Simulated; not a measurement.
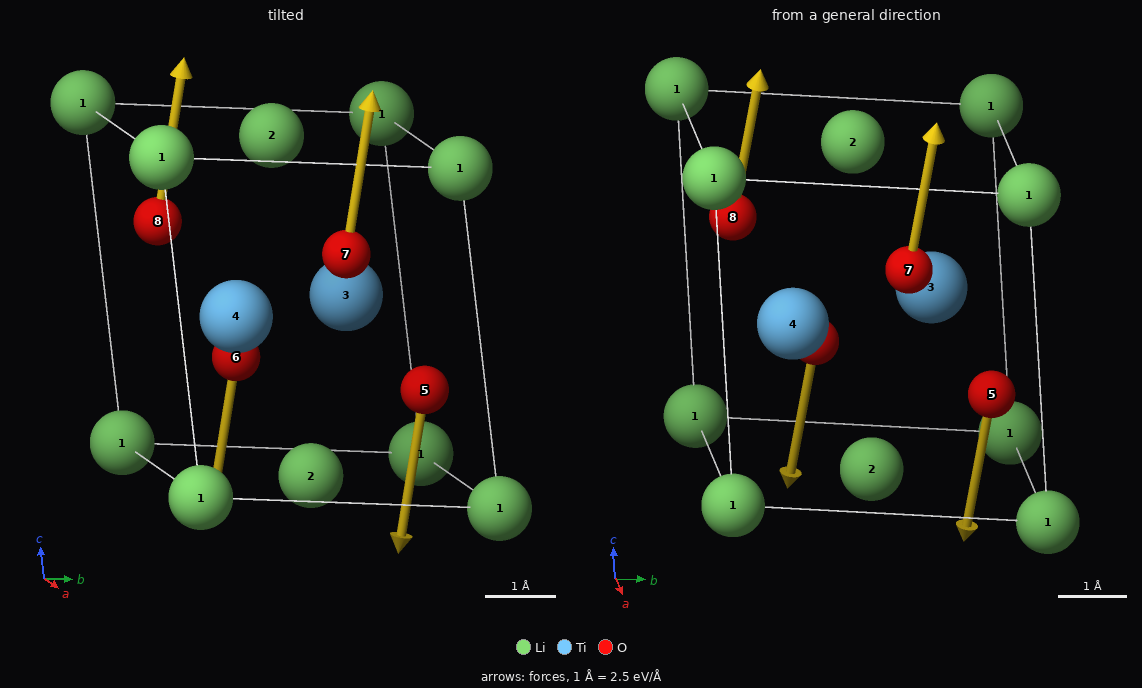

A spheres-only rendering, viewed slightly off an axis and from a general direction. The parallelepiped is the cell (the run's own, in a reduced setting). The arrows are the computed forces on the atoms.

System: LiTiO$_{2}$. Theory: DFT, PAW plane waves, r2SCAN. Numerical settings: a 500 eV plane-wave basis, k-points about 0.38 Å⁻¹ apart, Fermi-Dirac smearing of 0.084 eV, collinear spins.

Judging by the arrows, is the geometry relaxed?

Answer. No. The atoms still feel forces of up to about 5.4 eV/Å, far above a usual threshold of 0.01 to 0.03 eV/Å.

On which atom is the force largest?

Answer. All O atoms, about 5.4 eV/Å.

About the cell: it is a generated cell, made by putting these elements into a known structure type (the compound may or may not exist in this form), and it is unrelaxed. A calculation with the program used it as input.

Run time: the run behind this (8 atoms in its input) took 4.3 min of wall time on one thread (processor not recorded). The program was a development build.
